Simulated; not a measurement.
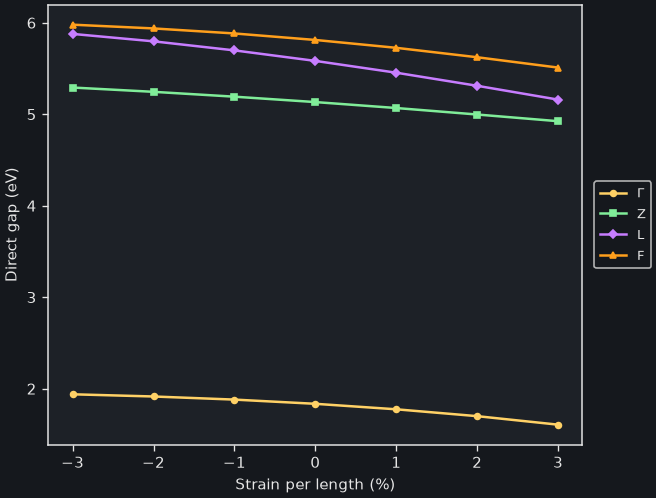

Direct gap at each named k point. The names follow the standardised cell of this lattice; in reduced coordinates of the cell that was run, Z is (0.5, 0.5, 0.5), L is (0.5, 0, 0) and F is (0.5, 0, 0.5).

System: corundum-type In₂O₃, space group R-3c, 10 atoms in the primitive cell, relaxed with r2SCAN; unstrained, a = 5.508 Å, c = 14.563 Å (hexagonal axes). The cell is strained biaxially in the xy plane; the length along z and the atoms are relaxed again with r2SCAN. Points keep the names and reduced coordinates of the unstrained primitive cell. r2SCAN, built-in PAW set, no spin polarisation, no spin-orbit coupling, 6×6×6 k mesh, 500 eV cutoff, fixed occupations.

Q: How does each gap move from −3 % to +3 %?

A: Γ falls by 0.33 eV, Z falls by 0.37 eV, L falls by 0.72 eV and F falls by 0.47 eV.

Q: How fast do these gaps move with strain?

A: Straight lines through the points have slopes of −55 at Γ, −62 at Z, −120 at L and −78 at F (meV for each 1 % of strain). The points bend away from straight lines by up to 0.04 eV, so these are means over the range.

The values:
```
strain  Γ (eV)  Z (eV)  L (eV)  F (eV)
  −3 %    1.94    5.29    5.88    5.98
  −2 %    1.92    5.25    5.80    5.94
  −1 %    1.88    5.19    5.70    5.88
   0 %    1.84    5.13    5.58    5.81
  +1 %    1.78    5.07    5.45    5.73
  +2 %    1.70    5.00    5.31    5.62
  +3 %    1.61    4.92    5.16    5.51
```

The smallest gap over all k points computed is 1.94, 1.92, 1.88, 1.80, 1.69, 1.56 and 1.42 eV in turn; it lies up to 0.19 eV under the lowest value plotted. The PAW data sets were made with another functional. LDA, GGA and most meta-GGA functionals understate gaps. The cell was built by a generator and needn't be a form met in nature. The usual form of In2O3 is bixbyite.

Timing: 7 timed runs behind this (r2SCAN single point; inputs of 10 atoms) took 10 to 13 s of wall time each (median 12 s), on 2 threads of AMD EPYC 7R13 (Zen 3). Launch command: `dft run input.yaml --threads 2 --pin off --max-ram 29491MiB --backend cpu --events-out ev --progress --plain --runs-dir out`. The hosts were shared, and the program was a development build.
